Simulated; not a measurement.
System: MoSe.

The calculation's input:

```
crystal:
  lattice:
    - [0.0, 2.8314484773, 2.8314484773]
    - [2.8314484773, 0.0, 2.8314484773]
    - [2.8314484773, 2.8314484773, 0.0]
  atoms:
    - { symbol: Mo, position: [0.0, 0.0, 0.0], spin: 1.02 }
    - { symbol: Se, position: [0.2535317612, 0.2535317612, 0.2464682388] }
basis:
  ecutwfc: 500
  ecutrho_ratio: 4
kpoints:
  mp_grid: { grid: [10, 10, 10] }
hamiltonian:
  xc: r2scan
scf:
  occupations: { method: gaussian, width: 0.05 }
output:
  forces: true
  stress: true
  eigenvalues: true
  populations: true
  write_density: true
  write_potential: true
  elf: true
  volumetric_format: npy
magnetization:
  spin_polarized: true
checkpoint:
  read: start.run
  write: ck
  compress: false
  write_wavefunctions: false
  write_every: 100000
```

Command:

```sh
dft run input.yaml --threads 2 --pin off --max-ram 2662MiB --backend cpu --events-out ev --progress --plain --runs-dir out
```

Below, planes, directions and counts refer to the conventional cell (a = 4.00 Å, b = 4.00 Å, c = 5.66 Å, α = 90.00°, β = 90.00°, γ = 90.00°).

Space group Imm2; started from the zincblende prototype, which need not be the ambient phase; changed on purpose from its base cell (atom 2 (Se) moved 0.02 A along z); spin-polarised.

Theory: DFT r2SCAN, scalar-relativistic, plane waves, PAW.

> What can the converged valence pseudo-density, electron localisation function and spin density tell about the bonding?

Mo–Se (2.46 Å): ρ at the midpoint is about 0.58 e/Å³; the ELF is about 0.45 at the midpoint.
The largest spin moments sit on Mo: +0.9 μB (×2) in one cell of 4 atoms: parallel main moments, as they must be, since the calculation's own cell holds one magnetic site. The cell of the calculation (2 atoms) carries 1.3 μB of net spin moment.

> Does the calculation make it a metal, or give it a gap?

It has no gap at the Fermi level in this calculation; for some compounds with open d or f shells that is a failure of the functional, or of the magnetic order tried, and not a property.

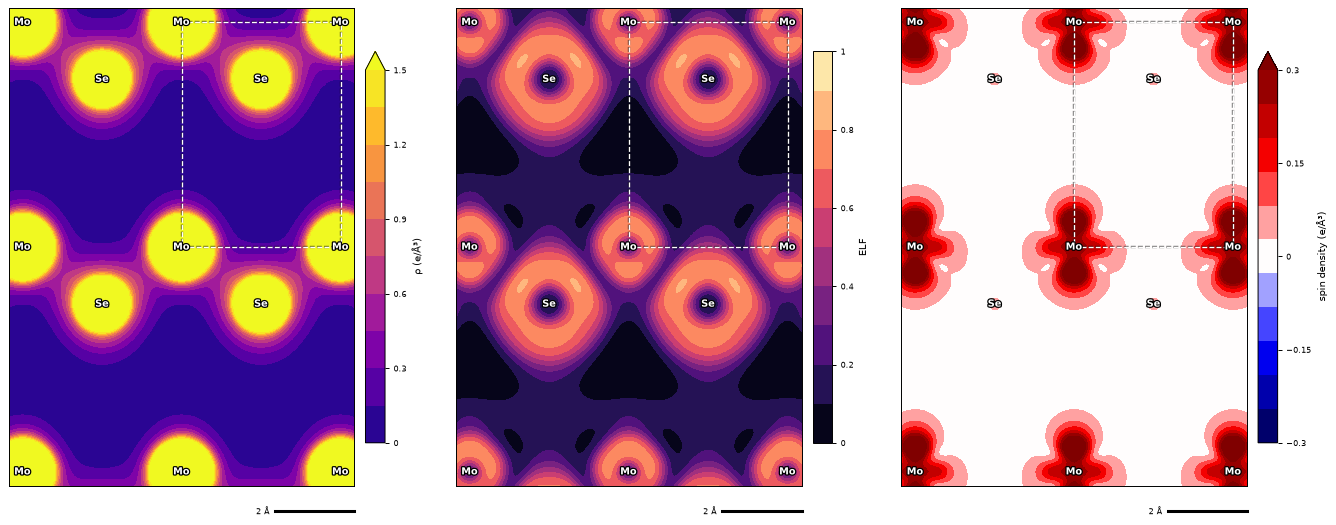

Computed valence pseudo-density, electron localisation function and spin density on the (010) plane of the conventional cell, in this order. 

In a PAW calculation such maps are meaningful between the atoms, not at the nuclei.

Time and hardware: the r2SCAN single point behind this (2 atoms in its input) took 38 s of wall time on 2 threads of Arm Neoverse V2, with a peak memory of 0.74 GiB. The host was shared, and the program was a development build.
